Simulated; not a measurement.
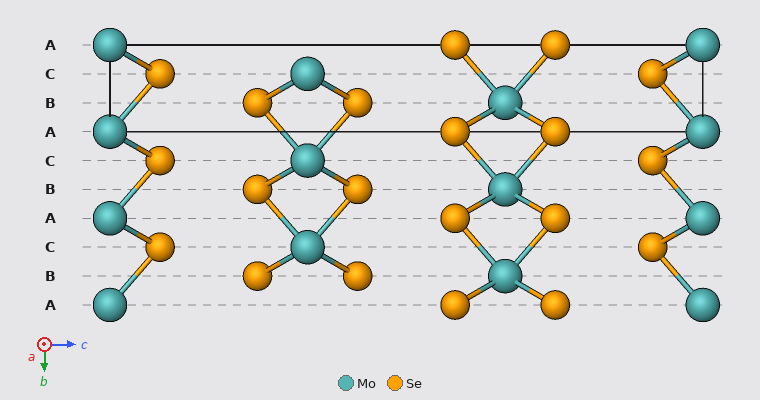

Projection along an edge of the hexagonal mesh, stacking direction c to the right. The dashed lines mark the three columns A (0, 0), B (1/3, 2/3) and C (2/3, 1/3). The sequence starts with the first layer at or above the cell's origin.

MoSe2: the input geometry of an electronic-structure calculation (not necessarily at equilibrium); the starting structure was generated, so it need not be a known form of this composition.

**Give the sequence of layers in one repeat, with element and column.**

Mo(A) – Se(C) – Se(B) – Mo(C) – Se(B) – Se(A) – Mo(B) – Se(A) – Se(C) (nine layers in 19.60 Å).

**How are the Se layers alone stacked?**

Se layers alone: CBBAAC, a sequence in which some neighbouring layers lie directly above each other.

**Which positions between or in the Se layers do the other atoms fill?**

Mo: three trigonal-prismatic sites (per hexagonal cell). Three of the six gaps between Se layers are empty, 3.22 Å wide.

**What short polytype symbol fits?**

Polytype symbol 3R, the symbol of a layered MX2 polytype (number of slabs in the repeat and lattice).

Timing: the PBEsol single point behind this (3 atoms in its input) took 2.9 s (wall time) on 4 threads (processor not recorded). Command: `dft run input.yaml --threads 4 --pin off --max-ram 3686MiB --backend cpu --events-out ev --progress --plain --runs-dir out`. The program was a development build.
